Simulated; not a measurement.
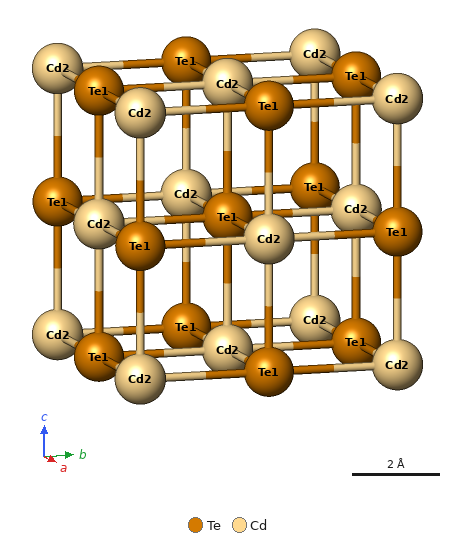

Fig. 1: The structure as given in the input (ball-and-stick view of the cell 4 times as large as that of the calculation, set on its symmetry axes, seen slightly off an axis; atoms are numbered from 1 in the order of the input).

# What a change does: single-point calculation on CdTe

System: CdTe (Fm-3m, 2 atoms in the cell).
Method of the first run: DFT with r2SCAN, PAW plane waves, no spin polarisation.

The structure is a generated one, with these elements put on the sites of a known structure type; it need not be a known phase. Text and figures count atoms from 1; the logs count them from 0 in places.

## Input, the first run
```yaml
crystal:
  lattice:
    - [0.0, 3.119794, 3.119794]
    - [3.119794, 0.0, 3.119794]
    - [3.119794, 3.119794, 0.0]
  atoms:
    - { symbol: Te, position: [0.5, 0.5, 0.5] }
    - { symbol: Cd, position: [0.0, 0.0, 0.0] }
  symmetry: { tolerance: 0.0003 }
kpoints:
  mp_grid: { grid: [5, 5, 5], shift: [0, 0, 0] }
magnetization:
  spin_polarized: false
scf:
  occupations: { method: fermi_dirac }
hamiltonian:
  pseudopotentials: { kind: paw }
  xc: r2scan
basis:
  ecutwfc: 500
output:
  forces: true
  stress: true
  eigenvalues: true
```

Command:
```bash
dft run input.yaml --threads 1 --pin off --max-ram 2560MiB --backend cpu --events-out ev --progress --plain --runs-dir out
```

Hardware: 1 thread of an x86-64 CPU, shared host.

## Output, shortened to warnings, some set-up lines, iterations and results (the first run)
```
Basis set: ecut = 500 eV, 1471 PW (Γ), exchange–correlation on 144×144×144 points (64 copies of the dense FFT grid, shifted against one another)
Symmetry: 48 space group operations
k-points: 10 of 125
Initial density: superposition of atomic densities (neutral atoms: chi_scale 0, normalization atom), corrected by the library's trained network
[...]
SCF iter   1: F=—  HF=-15263.744149 eV  |F-HF|=—  |Δ(HF+E_count)|=         —  Δρ=5.30e-3  dr2=1.05e-2  dr2_τ=1.05e-2  ethr=1.77e-3  ⟨swp⟩=5.8  Hψ=1001  notcnv=0
SCF iter   2: F=—  HF=-15263.751980 eV  |F-HF|=—  |Δ(HF+E_count)|=   7.83e-3  Δρ=2.57e-3  dr2=1.76e-3  dr2_τ=3.98e-4  ethr=2.91e-5  ⟨swp⟩=2.0  Hψ=417  notcnv=0
SCF iter   3: F=—  HF=-15263.753210 eV  |F-HF|=—  |Δ(HF+E_count)|=   1.23e-3  Δρ=5.61e-4  dr2=1.66e-4  dr2_τ=4.99e-6  ethr=4.89e-6  ⟨swp⟩=2.1  Hψ=343  notcnv=0
SCF iter   4: F=—  HF=-15263.753229 eV  |F-HF|=—  |Δ(HF+E_count)|=   1.89e-5  Δρ=1.17e-4  dr2=6.07e-6  dr2_τ=2.03e-7  ethr=4.62e-7  ⟨swp⟩=2.1  Hψ=320  notcnv=0
SCF iter   5: F=—  HF=-15263.753236 eV  |F-HF|=—  |Δ(HF+E_count)|=   7.17e-6  Δρ=3.77e-5  dr2=9.46e-7  dr2_τ=3.69e-8  ethr=1.69e-8  ⟨swp⟩=2.0  Hψ=401  notcnv=0
SCF iter   6: F=-15263.753236 eV  HF=-15263.753236 eV  |F-HF|=4.59e-9  |Δ(HF+E_count)|=   8.41e-8  Δρ=1.40e-5  dr2=6.16e-8  dr2_τ=5.43e-9  ethr=2.78e-10  ⟨swp⟩=4.9  Hψ=1176  …
SCF 1 converged in 6 iterations: F = -15263.753236 eV  dr2 = 6.16e-8
SCF converged after 6 iterations
Free energy (F): -15263.753236 eV
Harris-Foulkes:  -15263.753236 eV  (|F-HF|=4.59e-9)
Internal energy: -15263.728250 eV  (E = F + TS)
E sigma→0 (E₀):  -15263.740743 eV
Entropy (-TS):   -0.024986 eV (-12.493 meV/atom)
Fermi energy:    8.935444 eV
--- Per-component energies (eV) ---
  E_band       = -770.997118
  E_kinetic    = 684.164311
  E_local      = -4748.611995  (includes V_loc(G=0)·N_el)
  E_nonlocal   = -275.283887
  E_hartree    = 2427.531763
  E_xc         = -282.402759
  E_vxc        = -355.707884  (∫ρ·V_xc dr)
  E_paw        = -8793.554979  (= ΣΔE_a)
  E_vpaw       = -954.511003  (= ΣTr[D̂ρ^β])
  E_aug_tail   = -0.000031  (compensation charges beyond the density's cutoff)
  E_vtau       = 23.894528  (kinetic-family band-sum trace: ∫τ·v_τ [+ j·A + Jᵃ·Aᵃ] dr)
  E_ewald      = -4275.290758
  E_core_change = -0.279915  (= ΣΔE_core)
  E_smearing   = -0.024986  (= −TS)
  E_closure    = -0.000000  (closes the sum)
  Σ components = -15263.753236   (vs F -15263.753236, Δ=0.00e0)
--- Forces (eV/Å), atoms counted from 1 ---
  atom   1  Te     0.00000000    -0.00000000     0.00000000
  atom   2  Cd    -0.00000000     0.00000000     0.00000000
  max |Σ_I F_I| component: 2.38e-29 eV/Å
--- Stress (GPa, compression-positive) ---
       -3.314443      -0.000000      -0.000000
       -0.000000      -3.314443      -0.000000
        0.000000      -0.000000      -3.314443
  P = ⅓ Tr σ = -3.3144 GPa (-33.144 kbar)
```

For the second run the input was changed thus:
```diff
+  mixing: { algorithm: anderson, beta: 0.1, ndim: 2 }
+  dispersion: d4
+  write_density: true
+  write_potential: true
+  elf: true
+  volumetric_format: npy
```

What does this change do to the results?

The total energies belong to different models, so their difference says nothing on which is more stable or more accurate. The pressure goes from −3.31 to −3.99 GPa. The dispersion correction adds attraction between all atoms, which pulls the cell inwards and lowers the pressure. The SCF takes 23 iterations against 6.

## Output, shortened to warnings, some set-up lines, iterations and results (the second run)
```
Basis set: ecut = 500 eV, 1471 PW (Γ), exchange–correlation on 144×144×144 points (64 copies of the dense FFT grid, shifted against one another)
Symmetry: 48 space group operations
k-points: 10 of 125
Initial density: superposition of atomic densities (neutral atoms: chi_scale 0, normalization atom), corrected by the library's trained network
[...]
SCF iter   1: F=—  HF=-15264.023937 eV  |F-HF|=—  |Δ(HF+E_count)|=         —  Δρ=5.30e-3  dr2=1.05e-2  dr2_τ=1.05e-2  ethr=1.77e-3  ⟨swp⟩=5.8  Hψ=1001  notcnv=0
SCF iter   2: F=—  HF=-15264.029949 eV  |F-HF|=—  |Δ(HF+E_count)|=   6.01e-3  Δρ=4.79e-3  dr2=8.19e-3  dr2_τ=1.07e-3  ethr=2.91e-5  ⟨swp⟩=2.0  Hψ=416  notcnv=0  κ⁻¹=1.0e0(r=1)
SCF iter   3: F=—  HF=-15264.031103 eV  |F-HF|=—  |Δ(HF+E_count)|=   1.15e-3  Δρ=3.22e-3  dr2=3.95e-3  dr2_τ=3.88e-4  ethr=2.27e-5  ⟨swp⟩=1.0  Hψ=220  notcnv=0  κ⁻¹=1.0e0(r=1)
SCF iter   4: F=—  HF=-15264.032976 eV  |F-HF|=—  |Δ(HF+E_count)|=   1.87e-3  Δρ=9.43e-4  dr2=6.52e-4  dr2_τ=2.06e-5  ethr=1.10e-5  ⟨swp⟩=2.4  Hψ=392  notcnv=0  κ⁻¹=1.0e0(r=1)
SCF iter   5: F=—  HF=-15264.032989 eV  |F-HF|=—  |Δ(HF+E_count)|=   1.24e-5  Δρ=8.23e-4  dr2=5.10e-4  dr2_τ=1.89e-5  ethr=1.81e-6  ⟨swp⟩=1.0  Hψ=220  notcnv=0  κ⁻¹=1.0e0(r=1)
[... 14 lines ...]
SCF iter  20: F=—  HF=-15264.033024 eV  |F-HF|=—  |Δ(HF+E_count)|=   1.18e-8  Δρ=1.49e-5  dr2=2.01e-7  dr2_τ=4.31e-9  ethr=6.74e-10  ⟨swp⟩=1.0  Hψ=220  notcnv=0  …
SCF iter  21: F=—  HF=-15264.033024 eV  |F-HF|=—  |Δ(HF+E_count)|=   2.54e-8  Δρ=1.42e-5  dr2=1.33e-7  dr2_τ=4.97e-9  ethr=5.58e-10  ⟨swp⟩=1.9  Hψ=235  notcnv=0  …
SCF iter  22: F=—  HF=-15264.033024 eV  |F-HF|=—  |Δ(HF+E_count)|=   8.72e-9  Δρ=1.41e-5  dr2=1.07e-7  dr2_τ=5.80e-9  ethr=2.78e-10  ⟨swp⟩=7.6  Hψ=1166  notcnv=0  …
SCF iter  23: F=-15264.033024 eV  HF=-15264.033024 eV  |F-HF|=7.10e-8  |Δ(HF+E_count)|=   1.26e-8  Δρ=1.43e-5  dr2=7.24e-8  dr2_τ=7.69e-9  ethr=2.78e-10  ⟨swp⟩=7.7  Hψ=1182  …
SCF 1 converged in 23 iterations: F = -15264.033024 eV  dr2 = 7.24e-8
SCF converged after 23 iterations
Stability not checked: this state was not tested for a lower state beside it, because the mixer in use, unlike msr1, does not test its closes by its own steps (another_mixer; see scf.mixing.algorithm and scf.lower_state_search)
Free energy (F): -15264.033024 eV
Harris-Foulkes:  -15264.033024 eV  (|F-HF|=7.10e-8)
Internal energy: -15264.008039 eV  (E = F + TS)
E sigma→0 (E₀):  -15264.020531 eV
Entropy (-TS):   -0.024985 eV (-12.493 meV/atom)
Fermi energy:    8.935257 eV
--- Per-component energies (eV) ---
  E_band       = -770.997162
  E_kinetic    = 684.165043
  E_local      = -4748.605882  (includes V_loc(G=0)·N_el)
  E_nonlocal   = -275.285538
  E_hartree    = 2427.525709
  E_xc         = -282.403352
  E_vxc        = -355.708677  (∫ρ·V_xc dr)
  E_paw        = -8793.553527  (= ΣΔE_a)
  E_vpaw       = -954.511988  (= ΣTr[D̂ρ^β])
  E_aug_tail   = -0.000031  (compensation charges beyond the density's cutoff)
  E_vtau       = 23.894570  (kinetic-family band-sum trace: ∫τ·v_τ [+ j·A + Jᵃ·Aᵃ] dr)
  E_ewald      = -4275.290758
  E_disp       = -0.279788  (pairwise vdW)
  E_core_change = -0.279915  (= ΣΔE_core)
  E_smearing   = -0.024985  (= −TS)
  E_closure    = 0.000000  (closes the sum)
  Σ components = -15264.033024   (vs F -15264.033024, Δ=0.00e0)
--- Forces (eV/Å), atoms counted from 1 ---
  atom   1  Te     0.00000000    -0.00000000     0.00000000
  atom   2  Cd    -0.00000000     0.00000000     0.00000000
  max |Σ_I F_I| component: 4.05e-29 eV/Å
--- Stress (GPa, compression-positive) ---
       -3.990009      -0.000000      -0.000000
        0.000000      -3.990009       0.000000
        0.000000      -0.000000      -3.990009
  P = ⅓ Tr σ = -3.9900 GPa (-39.900 kbar)
```

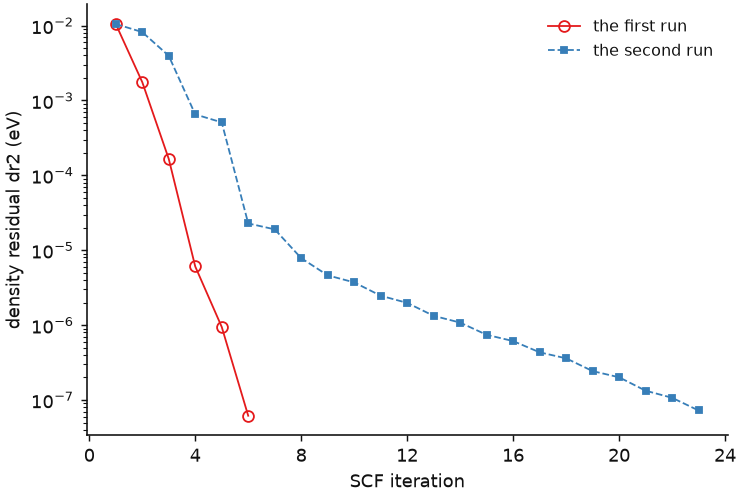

Fig. 2: Convergence of the two runs: density residual dr2 against the SCF iteration. The first run takes 6 iterations in all, and the second run takes 23.

## The two runs side by side

```tsv
quantity	the first run	the second run
outcome	converged	converged
free energy per atom (eV)	−7631.8766	−7632.0165
energy per atom, smearing taken to zero (eV)	−7631.8704	−7632.0103
pressure (GPa)	−3.31	−3.99
largest force (eV/Å)	0.000	0.000
SCF iterations	6	23
irreducible k-points	10	10
plane waves at Γ	1471	1471
wall time (shared host)	3.5 s	6.5 s
```
